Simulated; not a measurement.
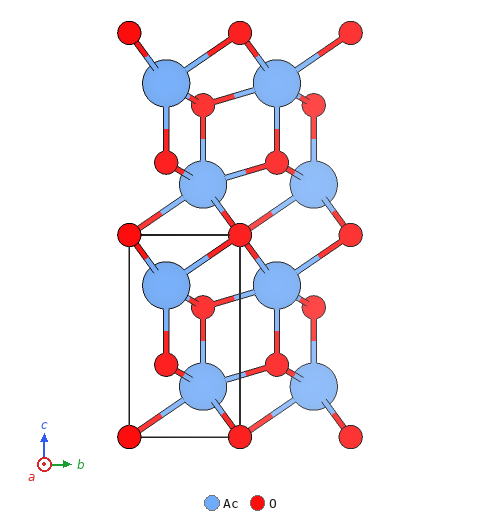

The picture looks along a close-packed row of the hexagonal mesh; c points upwards. Every atom sits on one of the three columns of the mesh; call them A, B, C in the order in which they first turn up. The sequence starts with the first layer at or above the cell's origin.

System Ac₂O₃ (space group P-3m1, No. 164); source of the atomic positions: the geometry relaxed at fixed volume with DFT PBE, spin-orbit coupling, plane waves, PAW.

> Read off the stacking sequence over one period.

O(A) – Ac(B) – O(C) – O(B) – Ac(C) (five layers in 6.53 Å).

Cost: the PBE fixed-volume relaxation with spin-orbit coupling behind this (5 atoms in its input) took 2.3 min on 8 threads (processor not recorded). The program was a development build.
